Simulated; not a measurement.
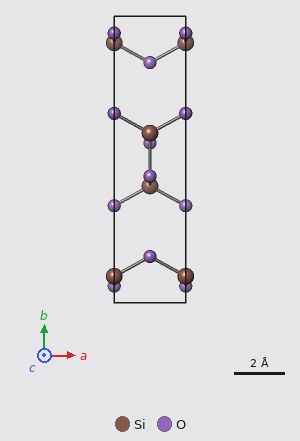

Normal modes of a crystal of SiO2 (a generated structure), at the zone centre. A ball-and-stick model of the conventional cell (2 times the calculation's cell), seen along the c axis. Lengths and directions refer to the drawn axes.

All numbers below come from DFT PBE+D3(BJ), scalar-relativistic, plane waves, PAW. Settings: plane-wave cutoff 420 eV; k-point mesh 8 × 8 × 6; occupations fixed; no spin polarisation.

Frequencies are those without the non-analytic (LO–TO) term.

> List the optical modes.

The calculation's cell holds 6 atoms, so there are 15 optical modes, in 15 levels. The optical modes span 3B₁g + 3B₃g + 2B₁u + 3A_g + 2B₃u + 2B₂u. No level is unstable.

| level | symmetry | frequency (cm⁻¹) | activity |
| --- | --- | --- | --- |
| 1 | B₁g | 138 | Raman-active |
| 2 | B₃g | 289 | Raman-active |
| 3 | B₁u | 331 | infrared-active |
| 4 | B₁g | 334 | Raman-active |
| 5 | A_g | 364 | Raman-active |
| 6 | B₃g | 381 | Raman-active |
| 7 | B₃u | 447 | infrared-active |
| 8 | B₁u | 560 | infrared-active |
| 9 | B₂u | 585 | infrared-active |
| 10 | A_g | 738 | Raman-active |
| 11 | A_g | 803 | Raman-active |
| 12 | B₂u | 819 | infrared-active |
| 13 | B₃g | 898 | Raman-active |
| 14 | B₃u | 953 | infrared-active |
| 15 | B₁g | 955 | Raman-active |

The displacement patterns, 6 of the levels:

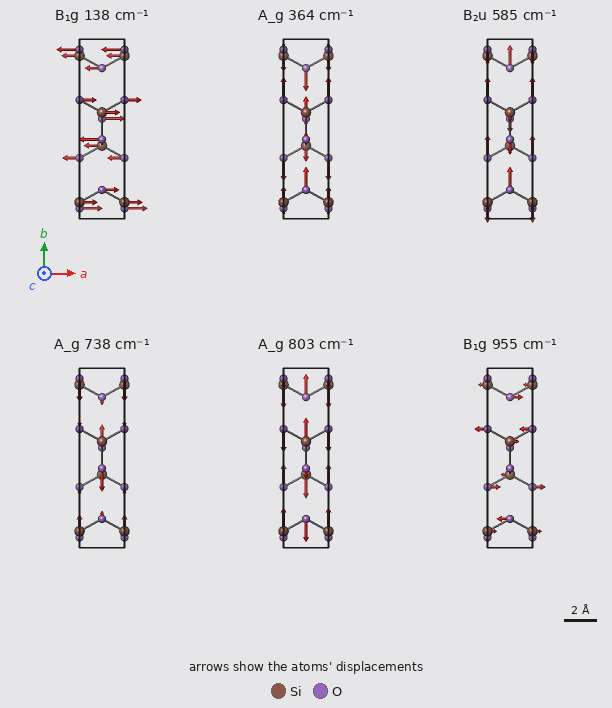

The PBE+D3(BJ) phonon run behind this took 7.1 min on one thread of Intel Xeon Platinum 8259CL (Skylake/Cascade Lake), with a peak memory of 1.3 GiB. Command: `dft run input.yaml --threads 1 --pin off --max-ram 2560MiB --backend cpu --events-out ev --progress --plain --runs-dir out`. The host was shared, so the time is rough. The program was a development build.
